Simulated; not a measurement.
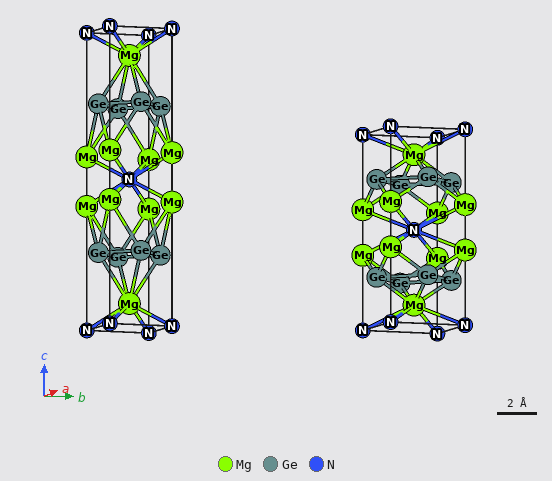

Two geometries of crystalline Mg$_{2}$Ge$_{2}$N (a generated structure, set up in I4/mmm) (coarse preliminary run), drawn at one scale. One is the start of a relaxation, the other its converged end. Style: ball-and-stick. Shown: the conventional cell (2 times the calculation's cell), from a free direction. Lengths and directions refer to the drawn axes.

Theory: DFT PBE, scalar-relativistic, plane waves, PAW. Settings: plane-wave cutoff 420 eV; k-point mesh 6 × 6 × 6; occupations gaussian; smearing width 0.1 eV; no spin polarisation; cell and atoms relaxed; force threshold 0.04 eV/Å; at most 70 steps.

Which geometry has the lower energy?

The left one is the relaxed one. The largest moves relative to the cell, 0.50 Å, are those of Mg atoms. Ge and N stay in place. The drawn cell changes as follows: a = b 4.087 → 3.400 Å (−16.8 %), c 10.116 → 15.373 Å (+52.0 %); the volume changes by +5.2 %. Among the contacts that change: Ge–Mg 2.452 → 3.077 Å, Ge–Ge 2.890 → 2.404 Å, Mg–N 3.119 → 2.723 Å, Mg–Mg 2.347 → 2.557 Å. Among the angles between lasting bonds that change: Ge–Mg–Ge 112.9° → 67.1°. The space group stays I4/mmm (No. 139). After 14 accepted moves (17 points after the start) the energy has fallen by 963 meV per atom. The largest force component goes from 0.98 to under 0.0001 eV/Å. Pressure: 14.59 GPa at the start and 0.16 GPa at the end. At 3 points the geometry stayed and the basis and grid were re-selected for the new cell (energy shift of 103 meV per atom at most each time).

Time and hardware: the PBE cell relaxation behind this (5 atoms in its input) took 1.7 min of wall time on one thread of Intel Xeon at 2.7 GHz, with a peak memory of 0.43 GiB. Launch command: `dft run input.yaml --threads 1 --pin off --max-ram 2560MiB --backend cpu --events-out ev --progress --plain --runs-dir out`. The host was shared, and the program was a development build.
